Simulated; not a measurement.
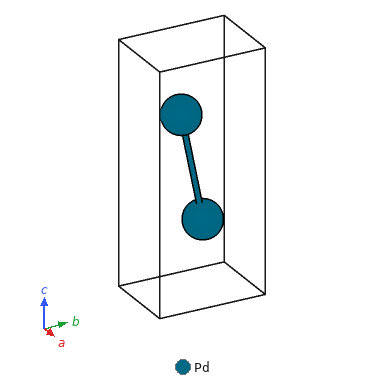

System: Pd, space group P6_3/mmc (No. 194). The picture shows the conventional cell.

Starting cell:
```yaml
crystal:
  lattice:
    - [2.69936, 0.00000, 0.00000]
    - [-1.34968, 2.33771, 0.00000]
    - [0.00000, 0.00000, 4.51145]
  atoms:
    - { symbol: Pd, position: [0.33333, 0.66667, 0.25000] }
    - { symbol: Pd, position: [0.66667, 0.33333, 0.75000] }
```

One of the inputs:
```
crystal:
  lattice:
    - [2.6628756953, 0.0, 0.0]
    - [-1.3314378476, 2.3061179992, 0.0]
    - [0.0, 0.0, 4.4504723008]
  atoms:
    - { symbol: Pd, position: [0.3333333333, 0.6666666667, 0.25] }
    - { symbol: Pd, position: [0.6666666667, 0.3333333333, 0.75] }
hamiltonian:
  xc: lda
  pseudopotentials:
    kind: paw
    paw:
      Pd: "pseudopotentials/Pd.paw"
basis:
  ecutwfc: 420
  fft_grid_basis: typed
kpoints:
  mp_grid: { grid: [15, 15, 8], shift: [0, 0, 0] }
magnetization:
  spin_polarized: false
scf:
  occupations: { method: fermi_dirac, width: 0.1 }
  lower_state_search: "off"
output:
  stress: true
  write_density: true
  write_potential: true
  elf: true
  volumetric_format: npy
```

Run as:
```bash
dft run input.yaml --threads 2 --pin off --max-ram 5120MiB --backend cpu --events-out ev --progress --plain --runs-dir out
```

Computed with an electronic-structure code: plane-wave DFT, scalar-relativistic PAW made under PBE with cores redone for the functional, no dispersion; the given relaxed cell is scaled uniformly, energy at zero smearing counts from the unscaled cell, pressure at the given Fermi-Dirac smearing is positive in compression. Level: LDA, no spin polarisation.

wave cutoff 420 eV; smearing width 0.1 eV; k mesh 15×15×8.

V(given) is 14.23 Å³/atom.

What does the calculation give for the energy change per atom and pressure against V/V(given)? The V/V(given) takes the values 0.88, 0.92, 0.96, 1.00, 1.04, 1.08, 1.12.

A third-order Birch–Murnaghan fit gives V0 = 14.21 Å³/atom, B0 = 224 GPa and B′ = 5.4. The energy change per atom is 183 meV at V/V(given) 0.88 and 115 meV at 1.12; the lowest computed point is at V/V(given) 1.00 (0 meV), and no other minimum shows. The pressure falls from 40.04 GPa at V/V(given) 0.88 to −18.54 GPa at 1.12, and changes sign near 1.00.

| V/V(given) | energy change per atom (meV) | pressure (GPa) |
| --- | --- | --- |
| 0.88 | 183 | 40.04 |
| 0.92 | 73 | 23.23 |
| 0.96 | 16 | 10.16 |
| 1.00 | 0 | 0.02 |
| 1.04 | 16 | −7.84 |
| 1.08 | 56 | −13.90 |
| 1.12 | 115 | −18.54 |

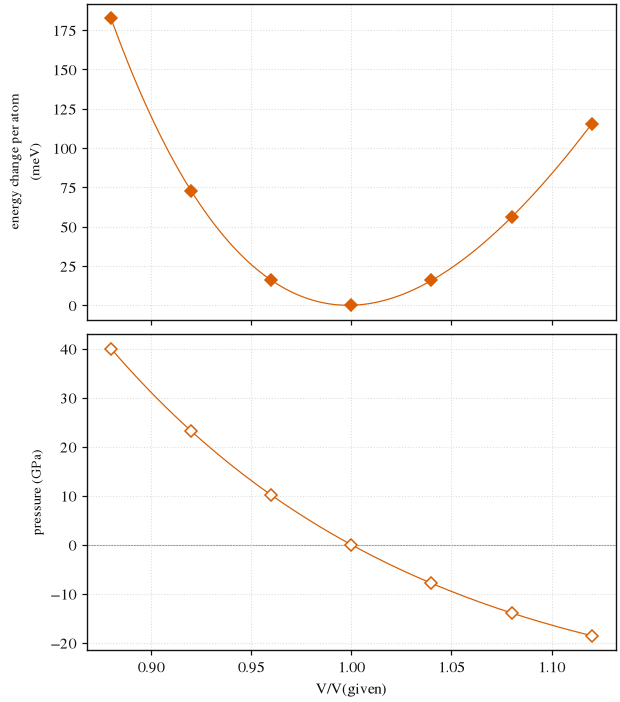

Cost: 7 timed runs behind this (inputs of 2 atoms) took 0.91 to 1.8 s of wall time each (median 1.1 s), on 2 threads of Intel Xeon 6975P-C (Granite Rapids). The hosts were shared with other jobs. The program was a development build.
